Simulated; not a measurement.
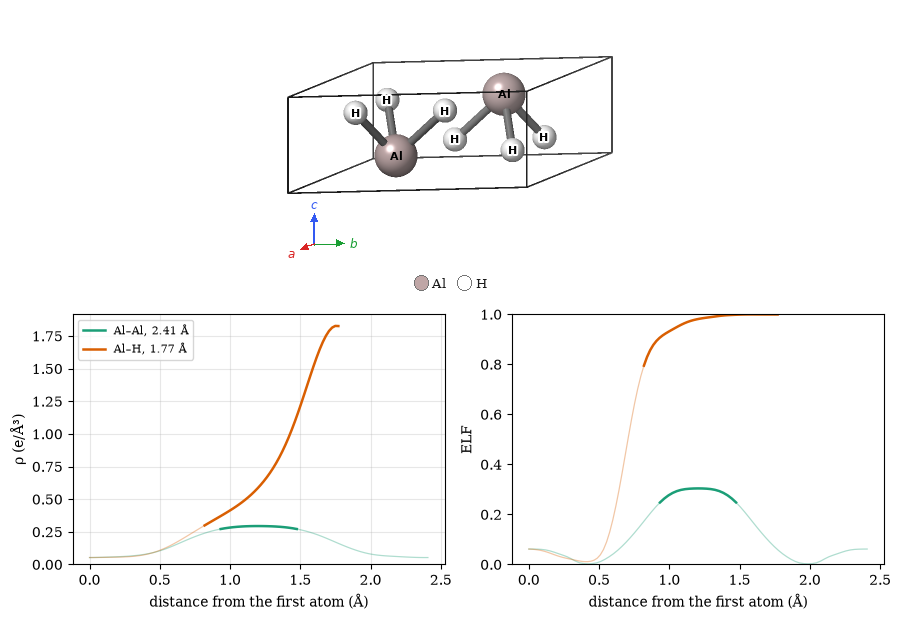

*AlH3. Valence electron density and ELF along straight lines between neighbouring atoms. Thin, pale parts lie inside the atomic spheres. The structure is drawn too.*

Space group P6₃/mmc; a cell that goes back to a database of computed crystals (as listed there, or changed since), not necessarily the ambient phase; started from the TiPt3-194 prototype, which need not be the ambient phase.

All numbers below come from DFT, PBEsol, plane waves, PAW.

The density is the valence pseudo-density of a PAW calculation; it isn't the true density close to the nuclei.

> What can be read from the curves?

Al–Al (2.41 Å): ρ at the midpoint is about 0.29 e/Å³; the ELF is about 0.30 at the midpoint.
Al–H (1.77 Å): ρ at the midpoint is about 0.34 e/Å³; the ELF climbs to about 1 towards the hydrogen.

Time and hardware: the PBEsol relaxation behind this (8 atoms in its input) took 14 s (wall time) on 4 threads of Arm Neoverse V1, with a peak memory of 0.37 GiB. The host was shared, and the program was a development build.
